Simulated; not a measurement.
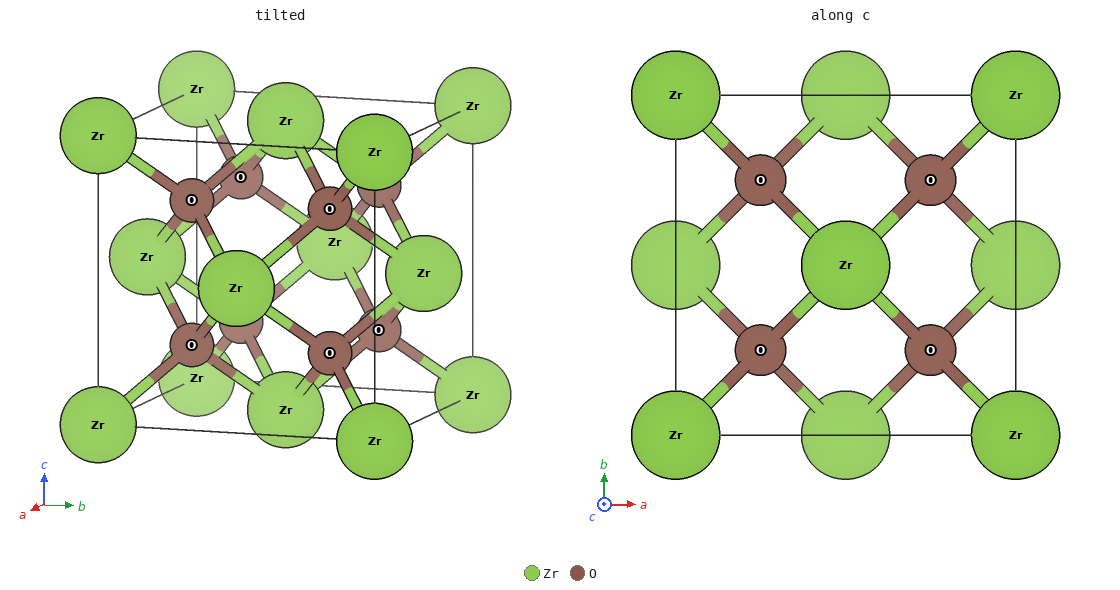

The image is a ball-and-stick drawing of a crystal, viewed slightly off an axis and along the c axis. The lines enclose the conventional unit cell; boundary atoms appear with their images.

ZrO₂, space group Fm-3m (No. 225), a = 5.12 Å, b = 5.12 Å, c = 5.12 Å, α = 90.00°, β = 90.00°, γ = 90.00°.

The numbers come from DFT r2SCAN, scalar-relativistic, plane waves, PAW, using a kinetic-energy cutoff of 500 eV, k-points about 0.27 Å⁻¹ apart, Gaussian smearing of 0.02 eV, no spin polarisation.

How large a gap does the method give, if there is one?

An insulator at this level, with a gap of 3.84 eV on the k-mesh (the true edges may lie between mesh points, so the gap can be somewhat smaller).

The model was built from a structure type filled with these elements by a generator (whether the compound takes this form wasn't checked). Earlier steps of the study may have refined or changed the cell and positions. The program was used for an electronic-structure calculation on it.

The run behind this (3 atoms in its input, 2 SCF iterations) took 2.4 s (wall time) on one thread of Arm Neoverse V2, with a peak memory of 0.33 GiB. The host was shared, and the program was a development build.
